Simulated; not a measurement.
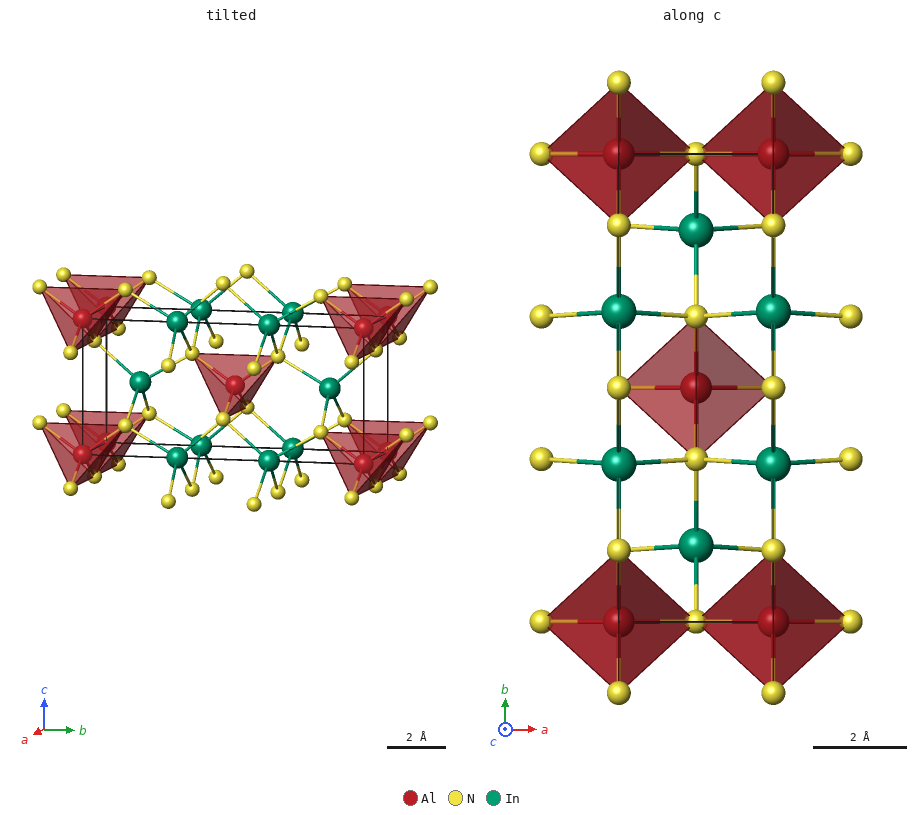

Crystal structure, polyhedral style, seen slightly off an axis and along the c axis. The frame is the conventional unit cell; atoms at its boundary are shown with their periodic copies. A few atoms beyond the faces are included.

AlIn$_{2}$N$_{3}$, space group Imm2 (No. 44), a = 3.359 Å, b = 10.166 Å, c = 4.797 Å, α = 90.00°, β = 90.00°, γ = 90.00°. The structure was taken from a structure type filled with these elements by a generator (whether the compound takes this form wasn't checked). Earlier steps of the study may have refined or changed the cell and positions. An electronic-structure calculation with the program was run on it.

This one geometry was computed with an electronic-structure code (DFT, plane waves, PAW) at five levels of theory: PBE0, PBE with spin-orbit coupling, PBE, HSE06 and r2SCAN. It was relaxed beforehand with r2SCAN.

Q: Which level gives the highest pressure at this volume, and what does that say about its equilibrium volume?

A: Highest: PBE with spin-orbit coupling (4.0 GPa) and PBE (4.1 GPa), which points to the largest equilibrium volume. Lowest, with the smallest volume: PBE0 (-1.3 GPa) and HSE06 (-1.2 GPa). Levels within 0.5 GPa of each other can't be told apart.

Q: How does the band gap change with the level of theory?

A: PBE: a gap of 0.58 eV, direct; PBE with spin-orbit coupling: a gap of 0.58 eV, direct; r2SCAN: a gap of 0.92 eV, direct; HSE06: a gap of 1.60 eV, direct; PBE0: a gap of 2.25 eV, direct.

Q: Collect the results in a table.

A:
| level | cutoff (eV) | k-mesh of the run's cell | gap (eV) | pressure (GPa) |
| --- | --- | --- | --- | --- |
| PBE0 | 420 | 6×6×6 | 2.25 | -1.3 |
| PBE with spin-orbit coupling | 420 | 10×10×10 | 0.58 | 4.0 |
| PBE | 420 | 10×10×10 | 0.58 | 4.1 |
| HSE06 | 420 | 6×6×6 | 1.60 | -1.2 |
| r2SCAN | 500 | 10×10×10 | 0.92 | 0.0 |

Gaps are taken on the k-mesh, the band path or extra points of each run.

Time and hardware: 5 timed runs behind this (inputs of 6 atoms) took 19 s to 6.9 min of wall time each (median 83 s), on 4 threads of AMD EPYC (Zen 3). Of these: PBE band structure, 19 s; r2SCAN single point, 35 s; HSE06 single point, 6.8 min; PBE0 single point, 6.9 min. Launch command: `dft run input.yaml --threads 4 --pin off --max-ram 6451MiB --backend cpu --events-out ev --progress --plain --runs-dir out`. Each time covers all that its run computed. The hosts were shared with other jobs. The program was a development build.
